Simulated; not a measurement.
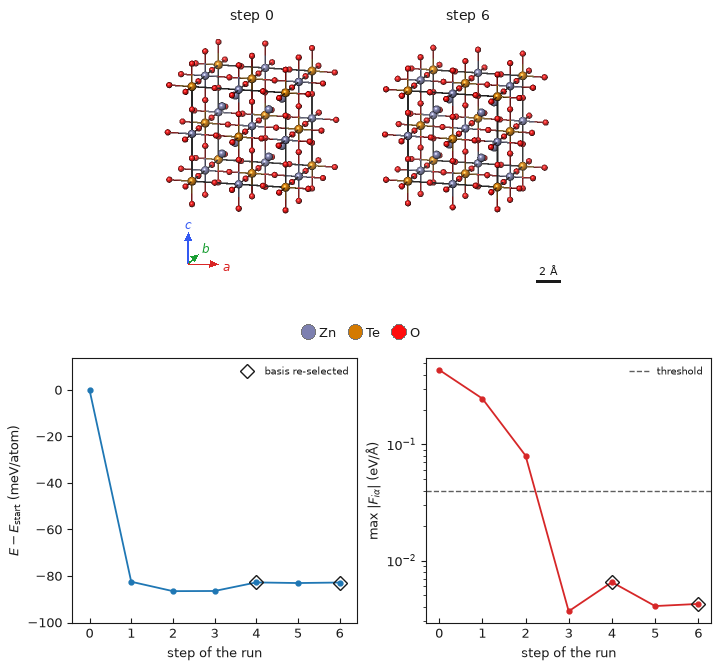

First and last geometry of a relaxation of a crystal of Zn₃TeO₆ (a generated structure, set up in Fm-3m) (coarse preliminary run), with the history of the run. A ball-and-stick model of the conventional cell (4 times the calculation's cell), seen slightly off an axis. Lengths and directions refer to the drawn axes.

Level of theory: DFT PBE, scalar-relativistic, plane waves, PAW. Set-up: plane-wave cutoff 420 eV; k-point mesh 4 × 4 × 4; occupations gaussian; smearing width 0.1 eV; no spin polarisation; cell and atoms relaxed; force threshold 0.04 eV/Å; at most 70 steps.

Did the run converge, and what did it change?

Answer. It converged. The largest moves relative to the cell, 0.016 Å, are those of O atoms. Zn and Te stay in place. The volume changes by −12.6 %, with a = b = c 8.182 → 7.824 Å (−4.4 %). Among the contacts that change: O–Zn 2.108 → 2.000 Å, O–Te 1.983 → 1.912 Å. The space group stays Fm-3m (No. 225). The energy falls by 82.8 meV per atom in 4 accepted moves (6 points after the start). Largest force component: 0.44 eV/Å at the start, 0.0042 eV/Å at the end. The pressure goes from −13.94 to 0.01 GPa. The SCF was repeated twice at an unchanged geometry on a basis and grid sized afresh for the cell, which shifted the energy by 3.7 meV per atom at most.

```
step  E − E(0), meV/atom  largest force component, eV/Å  pressure, GPa  volume, Å³/atom                      note
   0                0.00                         0.4395         -13.94           13.696                          
   1              -82.47                         0.2487          -2.40           12.281                          
   2              -86.51                         0.0802           0.77           11.935                          
   3              -86.45                         0.0037          -0.04           12.017                          
   4              -82.76                         0.0065          -0.49           12.017  same geometry, new basis
   5              -83.03                         0.0041           0.02           11.973                          
   6              -82.80                         0.0042           0.01           11.973  same geometry, new basis
```

Time and hardware: the PBE cell relaxation behind this (10 atoms in its input) needed 33 s of wall time on one thread of Arm Neoverse V2, with a peak memory of 0.42 GiB. Command: `dft run input.yaml --threads 1 --pin off --max-ram 2048MiB --backend cpu --events-out ev --progress --plain --runs-dir out`. The host was shared with other jobs. The program was a development build.
